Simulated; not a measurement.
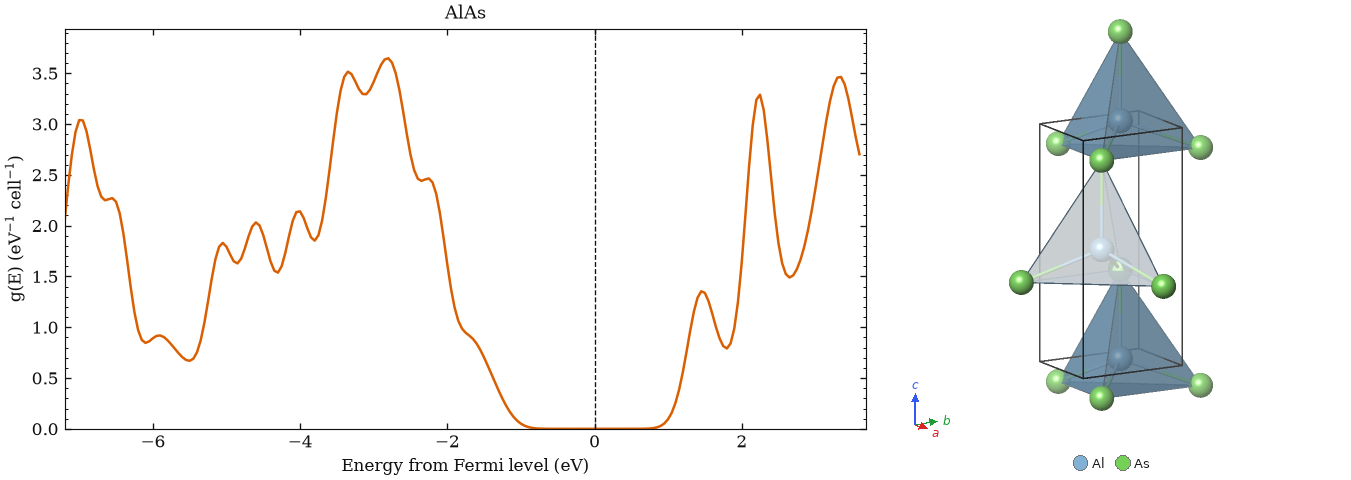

Density of states, beside the structure. Energies are counted from the Fermi level, put mid-gap where there is a gap. The curve is built from the levels of the k mesh with Gaussians 0.4 eV wide, which also blur the band edges.

The material is AlAs, space group P6_3mc (No. 186), 4 atoms in the cell, wurtzite type.

Level of theory: DFT, HSE06, plane waves, PAW, no spin polarisation, 6×6×4 k mesh.

**Metal or insulator, going by the density of states?**

There is a gap; over the k points computed it is 2.41 eV (indirect; the smallest direct gap is 2.52 eV).

Timing: the HSE06 single point behind this (4 atoms in its input) took 3.7 min (wall time) on 2 threads (processor not recorded). The program was a development build.
